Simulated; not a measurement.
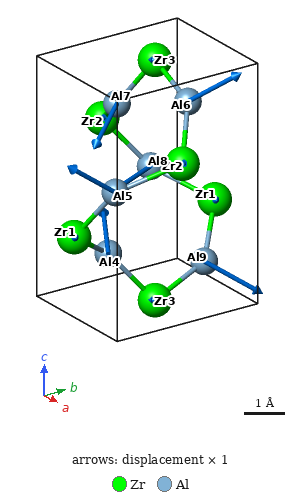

This is a relaxation of solid ZrAl$_{2}$ (built on the quartz_152 type) (coarse preliminary run). The starting structure is drawn; blue arrows show the displacements (the part carried along by the change of the cell is left out), at their true length.

A ball-and-stick model of the cell of the calculation, seen slightly off an axis.

Case: quartz type (P3_121, No. 152).

Theory: DFT PBE, scalar-relativistic, plane waves, PAW. (plane-wave cutoff 420 eV; k-point mesh 6 × 6 × 4; occupations gaussian; smearing width 0.1 eV; no spin polarisation; cell and atoms relaxed; force threshold 0.04 eV/Å; at most 70 steps)

Question: Which element moves most?

Answer: Aluminium: up to 1.76 Å, against 0.18 Å for zirconium.

Question: What happened in the run?

Answer: The largest moves relative to the cell, 1.76 Å, are those of Al4, Al5, Al6, Al7, Al8 and Al9. Al5 goes along [−1 −3 1]. Largest moves by element: Al 1.76 Å, Zr 0.18 Å. The volume changes by −1.0 %, with a = b 5.701 → 5.222 Å (−8.4 %), c 6.272 → 7.403 Å (+18.0 %). Some distances before and after: Zr1–Al4 4.890 → 3.083 Å, Zr1–Al6 4.184 → 2.860 Å, Zr1–Al4 (another image) 1.870 → 3.082 Å, Zr1–Al4 (another image) 4.086 → 2.884 Å. New near contacts form: Zr1–Al4 (4.09 → 2.88 Å), Zr1–Al4 (4.89 → 3.08 Å), Zr1–Al6 (4.18 → 2.86 Å), Zr1–Al7 (4.18 → 2.86 Å). Bond angles that change, for instance: Zr1–Al4–Zr3 144.0° → 74.3°, Al4–Zr1–Al8 110.9° → 64.2°, Al5–Zr1–Al9 108.3° → 130.7°. The space group (tolerance 0.01 Å) goes from P3_121 (No. 152) to P6_422 (No. 181). The energy falls by 7713 meV per atom in 14 accepted moves (15 points after the start). The largest force component goes from 9 to 0.0071 eV/Å. The pressure goes from 100.87 to 0.10 GPa. The SCF was repeated once at an unchanged geometry on a basis and grid sized afresh for the cell, which shifted the energy by 2.8 meV per atom at most. The run took roughly 110 core-seconds on a shared host.
